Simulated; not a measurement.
# Two runs on AgF

System: AgF (P6₃/mmc, 4 atoms in the cell).
Method of run 1: DFT, r2SCAN, plane waves, PAW, no spin polarisation.

The structure was built on a prototype by a generator. The geometry comes from this level: r2SCAN. Text and figures count atoms from 1; the logs count them from 0 in places.

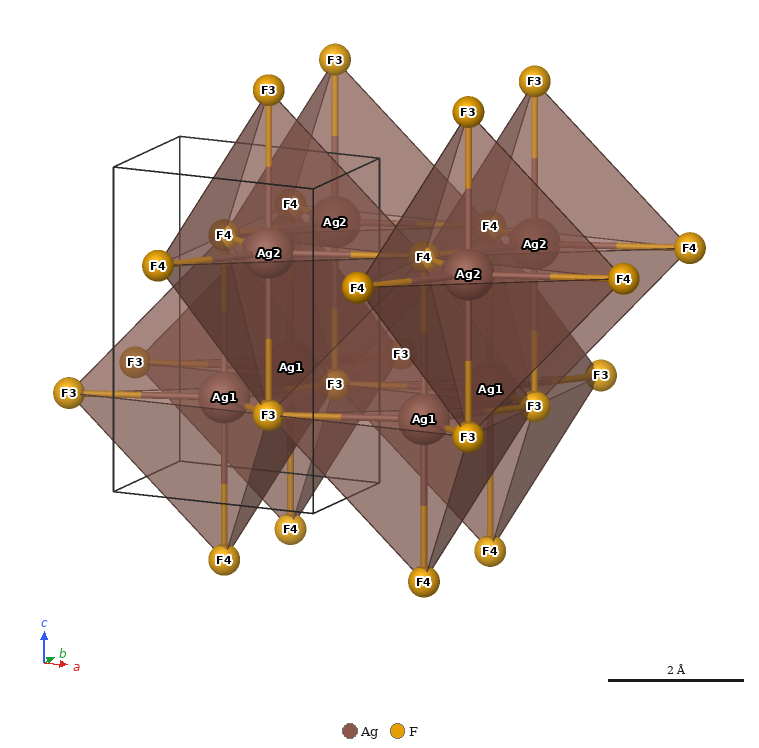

Figure 1. The input geometry (polyhedral view of the cell of the calculation, repeated 2 × 2 × 1, seen slightly off an axis; polyhedra are completed across the faces of the cell; atoms are numbered from 1 in the order of the input).

## The input, run 1
```yaml
crystal:
  lattice:
    - [4.1171875172, 0.0, 0.0]
    - [-2.0585937586, 3.5655889821, 0.0]
    - [0.0, 0.0, 4.8593432517]
  atoms:
    - { symbol: Ag, position: [0.3333333333, 0.6666666667, 0.25] }
    - { symbol: Ag, position: [0.6666666667, 0.3333333333, 0.75] }
    - { symbol: F, position: [0.6666666667, 0.3333333333, 0.25] }
    - { symbol: F, position: [0.3333333333, 0.6666666667, 0.75] }
kpoints:
  mp_grid: { grid: [6, 6, 6] }
hamiltonian:
  xc: r2scan
scf:
  occupations: { method: fermi_dirac, width: 0.02 }
output:
  optics:
    e_range: [0, 6]
    de: 0.05
    sigma: 0.4
    scissors: 0
    scheme: fermi_dirac
    drude_damping: 0.1
    bands: auto
```

Command:
```bash
dft run input.yaml --threads 4 --pin off --max-ram 3686MiB --backend cpu --events-out ev --progress --plain --runs-dir out
```

Hardware: 4 threads of Arm Neoverse N1, 60 GiB of memory available, shared host.

## Output, shortened to warnings, some set-up lines, iterations and results (run 1)
```
Basis set: ecut = 500 eV, 1835 PW (Γ), exchange–correlation on 128×128×144 points (64 copies of the dense FFT grid, shifted against one another)
Symmetry: 24 space group operations
k-points: 28 of 216
Initial density: superposition of atomic densities (neutral atoms: chi_scale 0, normalization atom), corrected by the library's trained network
[...]
SCF iter   1: F=—  HF=-16825.846130 eV  |F-HF|=—  |Δ(HF+E_count)|=         —  Δρ=1.29e-2  dr2=1.11e-1  dr2_τ=5.94e-2  ethr=1.77e-3  ⟨swp⟩=5.4  Hψ=3321  notcnv=0
SCF iter   2: F=—  HF=-16825.845300 eV  |F-HF|=—  |Δ(HF+E_count)|=   8.31e-4  Δρ=5.51e-3  dr2=1.33e-2  dr2_τ=2.89e-3  ethr=2.13e-4  ⟨swp⟩=2.7  Hψ=1690  notcnv=0  defer=50
SCF iter   3: F=—  HF=-16825.844455 eV  |F-HF|=—  |Δ(HF+E_count)|=   8.44e-4  Δρ=2.27e-3  dr2=3.22e-3  dr2_τ=2.48e-4  ethr=2.56e-5  ⟨swp⟩=2.2  Hψ=970  notcnv=0  defer=50
SCF iter   4: F=—  HF=-16825.843884 eV  |F-HF|=—  |Δ(HF+E_count)|=   5.71e-4  Δρ=6.78e-4  dr2=2.65e-4  dr2_τ=3.54e-5  ethr=6.19e-6  ⟨swp⟩=2.1  Hψ=1360  notcnv=0  defer=50
SCF iter   5: F=—  HF=-16825.843909 eV  |F-HF|=—  |Δ(HF+E_count)|=   2.53e-5  Δρ=2.56e-4  dr2=5.67e-5  dr2_τ=3.17e-6  ethr=5.09e-7  ⟨swp⟩=2.1  Hψ=1268  notcnv=0  defer=50
SCF iter   6: F=—  HF=-16825.843947 eV  |F-HF|=—  |Δ(HF+E_count)|=   3.80e-5  Δρ=7.56e-5  dr2=3.78e-6  dr2_τ=2.43e-7  ethr=1.09e-7  ⟨swp⟩=2.6  Hψ=1516  notcnv=0  defer=50
SCF iter   7: F=—  HF=-16825.843939 eV  |F-HF|=—  |Δ(HF+E_count)|=   8.03e-6  Δρ=2.01e-5  dr2=2.44e-7  dr2_τ=9.35e-9  ethr=7.28e-9  ⟨swp⟩=2.0  Hψ=1295  notcnv=0  defer=50
SCF iter   8: F=—  HF=-16825.843939 eV  |F-HF|=—  |Δ(HF+E_count)|=   5.82e-9  Δρ=3.42e-6  dr2=6.50e-9  dr2_τ=6.90e-10  ethr=4.69e-10  ⟨swp⟩=2.1  Hψ=1326  notcnv=0  defer=50
SCF iter   9: F=—  HF=-16825.843939 eV  |F-HF|=—  |Δ(HF+E_count)|=   1.55e-9  Δρ=4.99e-7  dr2=1.71e-10  dr2_τ=9.10e-12  ethr=1.25e-11  ⟨swp⟩=2.3  Hψ=1334  notcnv=0  defer=50
SCF iter  10: F=-16825.843939 eV  HF=-16825.843939 eV  |F-HF|=0.00e0  |Δ(HF+E_count)|=  1.42e-10  Δρ=8.42e-8  dr2=4.49e-12  dr2_τ=2.47e-13  ethr=1.00e-12  ⟨swp⟩=6.3  Hψ=2860  …
SCF 1 converged in 10 iterations: F = -16825.843939 eV  dr2 = 4.49e-12
NSCF: frozen V_eff on 28 k-points
Optics k sum: 0 of 28 k-points
Optics k sum: 2 of 28 k-points
Optics k sum: 3 of 28 k-points
Optics k sum: 5 of 28 k-points
Optics k sum: 6 of 28 k-points
Optics k sum: 7 of 28 k-points
Optics k sum: 9 of 28 k-points
Optics k sum: 10 of 28 k-points
Optics k sum: 12 of 28 k-points
Optics k sum: 13 of 28 k-points
Optics k sum: 14 of 28 k-points
Optics k sum: 16 of 28 k-points
Optics k sum: 17 of 28 k-points
Optics k sum: 19 of 28 k-points
Optics k sum: 20 of 28 k-points
Optics k sum: 21 of 28 k-points
Optics k sum: 23 of 28 k-points
Optics k sum: 24 of 28 k-points
Optics k sum: 26 of 28 k-points
Optics k sum: 27 of 28 k-points
Optics k sum: 28 of 28 k-points
Optics k sum: 0 of 28 k-points
Optics k sum: 2 of 28 k-points
Optics k sum: 3 of 28 k-points
Optics k sum: 5 of 28 k-points
Optics k sum: 6 of 28 k-points
Optics k sum: 7 of 28 k-points
Optics k sum: 9 of 28 k-points
Optics k sum: 10 of 28 k-points
Optics k sum: 12 of 28 k-points
Optics k sum: 13 of 28 k-points
Optics k sum: 14 of 28 k-points
Optics k sum: 16 of 28 k-points
Optics k sum: 17 of 28 k-points
Optics k sum: 19 of 28 k-points
Optics k sum: 20 of 28 k-points
Optics k sum: 21 of 28 k-points
Optics k sum: 23 of 28 k-points
Optics k sum: 24 of 28 k-points
Optics k sum: 26 of 28 k-points
Optics k sum: 27 of 28 k-points
Optics k sum: 28 of 28 k-points
[...]
```

For run 2 the input was changed thus:
```diff
-  mp_grid: { grid: [6, 6, 6] }
+  mp_grid: { grid: [6, 6, 4] }
-  xc: r2scan
+  xc: lda
-    e_range: [0, 6]
-    de: 0.05
+    e_range: [0, 10]
+    de: 0.2
-    drude_damping: 0.1
-    bands: auto
+    drude_damping: 0.05
+    bands: { spectra_wanted_up_to: 10 }
```

How does run 2 compare with run 1?

The total energies belong to different methods, so their difference says nothing on which is more stable or more accurate. The gap of 0.23 eV on the mesh closes. The functional changes from r2SCAN to LDA. The number of SCF iterations is the same. The default cutoff goes from 500 to 420 eV with the change. The irreducible k-points go from 28 to 21. The plane waves at Γ go from 1835 to 1385.

## Output, shortened to warnings, some set-up lines, iterations and results (run 2)
```
Basis set: ecut = 420 eV, 1385 PW (Γ)
Symmetry: 24 space group operations
k-points: 21 of 144
Initial density: superposition of atomic densities (neutral atoms: chi_scale 0, normalization atom), corrected by the library's trained network
[...]
SCF iter   1: F=—  HF=-16501.004629 eV  |F-HF|=—  |Δ(HF+E_count)|=         —  Δρ=2.02e-2  dr2=2.19e-1  ethr=1.77e-3  ⟨swp⟩=5.4  Hψ=2449  notcnv=0
SCF iter   2: F=—  HF=-16500.950707 eV  |F-HF|=—  |Δ(HF+E_count)|=   5.39e-2  Δρ=6.01e-3  dr2=1.02e-2  ethr=4.22e-4  ⟨swp⟩=2.0  Hψ=1311  notcnv=0  defer=33
SCF iter   3: F=—  HF=-16500.948137 eV  |F-HF|=—  |Δ(HF+E_count)|=   2.57e-3  Δρ=2.20e-3  dr2=1.89e-3  ethr=1.96e-5  ⟨swp⟩=2.0  Hψ=1106  notcnv=0  defer=33
SCF iter   4: F=—  HF=-16500.947656 eV  |F-HF|=—  |Δ(HF+E_count)|=   4.81e-4  Δρ=8.60e-4  dr2=3.55e-4  ethr=3.64e-6  ⟨swp⟩=1.0  Hψ=639  notcnv=0  defer=33
SCF iter   5: F=—  HF=-16500.947565 eV  |F-HF|=—  |Δ(HF+E_count)|=   9.14e-5  Δρ=1.36e-4  dr2=1.28e-5  ethr=6.82e-7  ⟨swp⟩=2.0  Hψ=815  notcnv=0  defer=33
SCF iter   6: F=—  HF=-16500.947559 eV  |F-HF|=—  |Δ(HF+E_count)|=   5.54e-6  Δρ=2.66e-5  dr2=7.28e-7  ethr=2.45e-8  ⟨swp⟩=1.1  Hψ=643  notcnv=0  defer=33
SCF iter   7: F=—  HF=-16500.947553 eV  |F-HF|=—  |Δ(HF+E_count)|=   6.04e-6  Δρ=7.08e-6  dr2=5.16e-8  ethr=1.40e-9  ⟨swp⟩=2.6  Hψ=1049  notcnv=0  defer=33
SCF iter   8: F=—  HF=-16500.947553 eV  |F-HF|=—  |Δ(HF+E_count)|=   3.38e-8  Δρ=1.23e-6  dr2=1.30e-9  ethr=9.93e-11  ⟨swp⟩=2.3  Hψ=1037  notcnv=0  defer=33
SCF iter   9: F=—  HF=-16500.947553 eV  |F-HF|=—  |Δ(HF+E_count)|=  5.35e-10  Δρ=2.15e-7  dr2=2.98e-11  ethr=2.50e-12  ⟨swp⟩=2.0  Hψ=905  notcnv=0  defer=33
SCF iter  10: F=-16500.947553 eV  HF=-16500.947553 eV  |F-HF|=3.64e-12  |Δ(HF+E_count)|=  4.00e-11  Δρ=4.53e-8  dr2=1.30e-12  ethr=1.00e-12  ⟨swp⟩=6.2  Hψ=1659  notcnv=0
SCF 1 converged in 10 iterations: F = -16500.947553 eV  dr2 = 1.30e-12
NSCF: frozen V_eff on 21 k-points
Optics k sum: 0 of 21 k-points
Optics k sum: 2 of 21 k-points
Optics k sum: 3 of 21 k-points
Optics k sum: 4 of 21 k-points
Optics k sum: 5 of 21 k-points
Optics k sum: 6 of 21 k-points
Optics k sum: 7 of 21 k-points
Optics k sum: 8 of 21 k-points
Optics k sum: 9 of 21 k-points
Optics k sum: 10 of 21 k-points
Optics k sum: 11 of 21 k-points
Optics k sum: 12 of 21 k-points
Optics k sum: 13 of 21 k-points
Optics k sum: 14 of 21 k-points
Optics k sum: 15 of 21 k-points
Optics k sum: 16 of 21 k-points
Optics k sum: 17 of 21 k-points
Optics k sum: 18 of 21 k-points
Optics k sum: 19 of 21 k-points
Optics k sum: 20 of 21 k-points
Optics k sum: 21 of 21 k-points
Optics k sum: 0 of 21 k-points
Optics k sum: 2 of 21 k-points
Optics k sum: 3 of 21 k-points
Optics k sum: 4 of 21 k-points
Optics k sum: 5 of 21 k-points
Optics k sum: 6 of 21 k-points
Optics k sum: 7 of 21 k-points
Optics k sum: 8 of 21 k-points
Optics k sum: 9 of 21 k-points
Optics k sum: 10 of 21 k-points
Optics k sum: 11 of 21 k-points
Optics k sum: 12 of 21 k-points
Optics k sum: 13 of 21 k-points
Optics k sum: 14 of 21 k-points
Optics k sum: 15 of 21 k-points
Optics k sum: 16 of 21 k-points
Optics k sum: 17 of 21 k-points
Optics k sum: 18 of 21 k-points
Optics k sum: 19 of 21 k-points
Optics k sum: 20 of 21 k-points
Optics k sum: 21 of 21 k-points
Optics k sum: 0 of 21 k-points
Optics k sum: 2 of 21 k-points
Optics k sum: 3 of 21 k-points
Optics k sum: 4 of 21 k-points
Optics k sum: 5 of 21 k-points
Optics k sum: 6 of 21 k-points
Optics k sum: 7 of 21 k-points
Optics k sum: 8 of 21 k-points
Optics k sum: 9 of 21 k-points
Optics k sum: 10 of 21 k-points
Optics k sum: 11 of 21 k-points
Optics k sum: 12 of 21 k-points
Optics k sum: 13 of 21 k-points
Optics k sum: 14 of 21 k-points
Optics k sum: 15 of 21 k-points
Optics k sum: 16 of 21 k-points
Optics k sum: 17 of 21 k-points
Optics k sum: 18 of 21 k-points
Optics k sum: 19 of 21 k-points
Optics k sum: 20 of 21 k-points
Optics k sum: 21 of 21 k-points
Optics k sum: 0 of 21 k-points
Optics k sum: 2 of 21 k-points
Optics k sum: 3 of 21 k-points
Optics k sum: 4 of 21 k-points
Optics k sum: 5 of 21 k-points
Optics k sum: 6 of 21 k-points
Optics k sum: 7 of 21 k-points
Optics k sum: 8 of 21 k-points
Optics k sum: 9 of 21 k-points
Optics k sum: 10 of 21 k-points
Optics k sum: 11 of 21 k-points
Optics k sum: 12 of 21 k-points
Optics k sum: 13 of 21 k-points
Optics k sum: 14 of 21 k-points
Optics k sum: 15 of 21 k-points
Optics k sum: 16 of 21 k-points
Optics k sum: 17 of 21 k-points
Optics k sum: 18 of 21 k-points
Optics k sum: 19 of 21 k-points
Optics k sum: 20 of 21 k-points
Optics k sum: 21 of 21 k-points
[...]
```

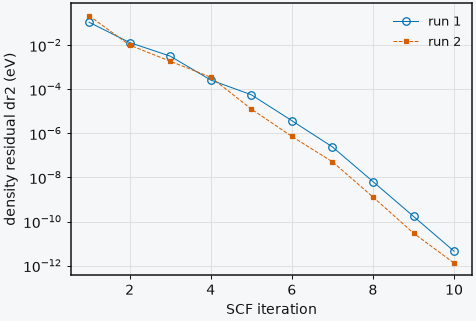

Figure 2. Convergence of the two runs: density residual dr2 against the SCF iteration. Run 1 takes 10 iterations in all, and run 2 takes 10.

## The two runs side by side

| quantity | run 1 | run 2 |
| --- | --- | --- |
| outcome | converged | converged |
| free energy per atom (eV) | −4206.4610 | −4125.2369 |
| gap on the mesh (eV) | 0.23 | 0.00 |
| SCF iterations | 10 | 10 |
| irreducible k-points | 28 | 21 |
| plane waves at Γ | 1835 | 1385 |
| wall time (shared host) | 78 s | 72 s |

For run 2: Warnings: the optical spectrum is taken on partly filled bands.
